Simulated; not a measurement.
Consider SnO2.

Input file:

```
crystal:
  lattice:
    - [3.2281997375, 0.0, 0.0]
    - [-1.6140998687, 2.7957029812, 0.0]
    - [0.0, 0.0, 5.4923491137]
  atoms:
    - { symbol: Sn, position: [0.0, 0.0, 0.0] }
    - { symbol: O, position: [0.3333333333, 0.6666666667, 0.1841559794] }
    - { symbol: O, position: [0.6666666667, 0.3333333333, 0.8158440206] }
kpoints:
  mp_grid: { grid: [13, 13, 7] }
  band_path:
    path:
      - [0.0, 0.0, 0.0]
      - [0.5, 0.0, 0.0]
      - [0.3333333333, 0.3333333333, 0.0]
      - [0.0, 0.0, 0.0]
      - [0.0, 0.0, 0.5]
      - [0.5, 0.0, 0.5]
      - [0.3333333333, 0.3333333333, 0.5]
      - [0.0, 0.0, 0.5]
      - [0.5, 0.0, 0.5]
    npoints: 14
scf:
  occupations: { method: fermi_dirac, width: 0.08 }
hamiltonian:
  xc: pbe
  pseudopotentials: { kind: paw }
output:
  forces: true
  stress: true
  eigenvalues: true
  efg: { contact_densities: true }
  populations: true
  bader: true
  dos: { projected: true, de: 0.2, e_range: [-14, 8] }
  write_density: true
  write_potential: true
  elf: true
  volumetric_format: npy
```

Run with:

```sh
dft run input.yaml --threads 1 --pin off --max-ram 4096MiB --backend cpu --events-out ev --progress --plain --runs-dir out
```

Below, planes, directions and counts refer to the conventional cell (a = 3.23 Å, b = 3.23 Å, c = 5.49 Å, α = 90.00°, β = 90.00°, γ = 120.00°).

Space group P-3m1.

All numbers below come from DFT, PBE, PAW with the program's default frozen-core files, scalar-relativistic.

### What can the converged valence pseudo-density and electron localisation function tell about the bonding?

Sn–O (2.12 Å): ρ is about 0.6 e/Å³ halfway; the ELF peaks at about 0.80 in the valence shell of O, 0.6 Å from its nucleus, and is about 0.25 at the midpoint; no localised pair shows between them.

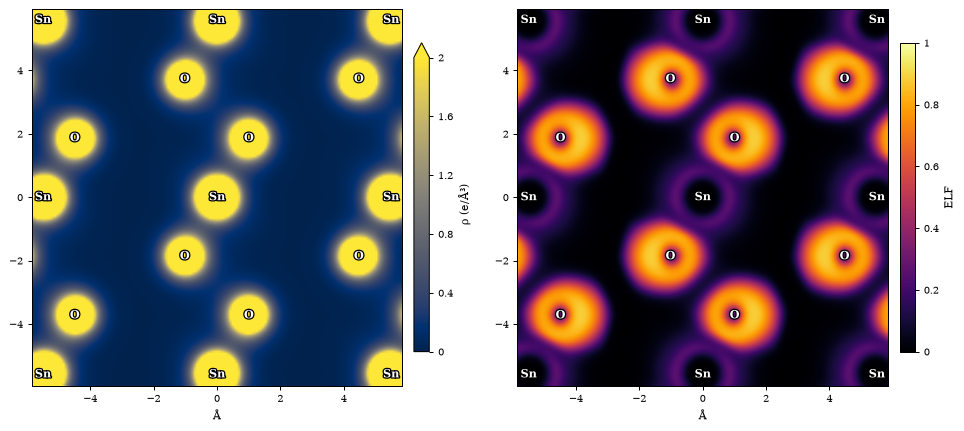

Computed valence pseudo-density and electron localisation function on the (110) plane of the conventional cell, in this order. 

The run behind this (3 atoms in its input) took 28 s on one thread of Arm Neoverse V2, with a peak memory of 0.42 GiB. The host was shared, and the program was a development build.
